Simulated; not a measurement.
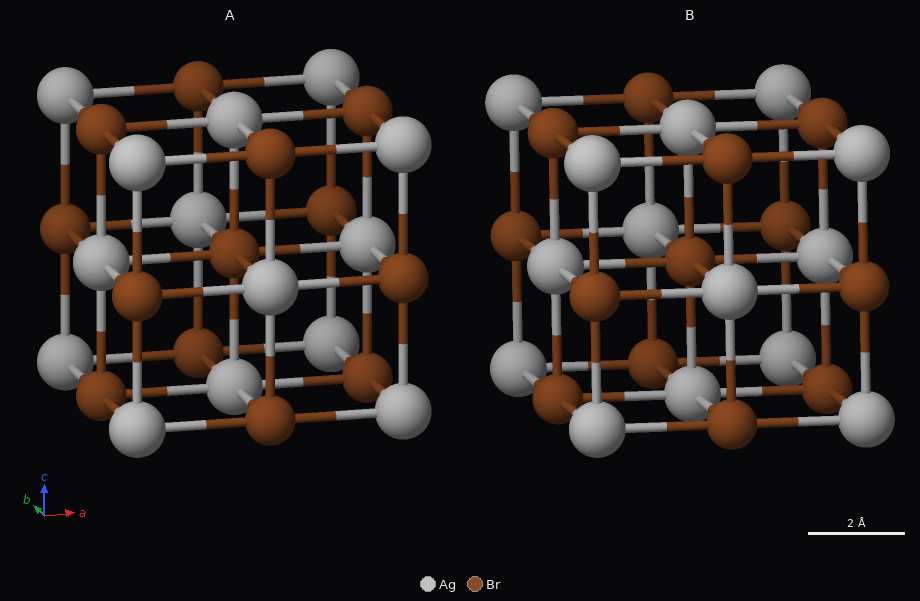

Two geometries of crystalline AgBr (built on the rocksalt type) at its r2SCAN-relaxed geometry: one is the relaxed structure, the other was perturbed away from it. The picture is a ball-and-stick view of the conventional cell (4 times the calculation's cell), seen slightly off an axis. Lengths and directions refer to the drawn axes.

Level of theory: DFT, r2SCAN, plane waves, PAW. Set-up: plane-wave cutoff 500 eV; k-point mesh 8 × 8 × 8; occupations fixed; no spin polarisation.

> Which is the distorted one, and what does the distortion cost?

Structure B is the perturbed one. The cell is strained by −4.4 % along [1 1 1] and +3.0 % across it (volume +1.5 %). The atoms and the free axis were relaxed with r2SCAN under that strain, and this is a single point on that geometry. Among the bonded contacts that change: Ag–Br 2.893 → 2.910 Å. The space group (tolerance 0.01 Å) goes from Fm-3m (No. 225) to R-3m (No. 166). Energy change: +4.9 meV per atom. The pressure goes from 0.0 to −0.7 GPa. The principal stresses (compression positive) are 0.0 GPa along [1 1 1] and −1.1 GPa across it. All forces vanish by symmetry. The band gap: 1.29 eV before, 1.24 eV after.

Cost: of two timed runs behind this (r2SCAN single point; inputs of 2 atoms), the shorter took 2.3 s of wall time and the longer 4.2 s, on 2 threads (processor not recorded). Launch command: `dft run input.yaml --threads 2 --pin off --max-ram 2211MiB --backend cpu --events-out ev --progress --plain --runs-dir out`. The program was a development build.
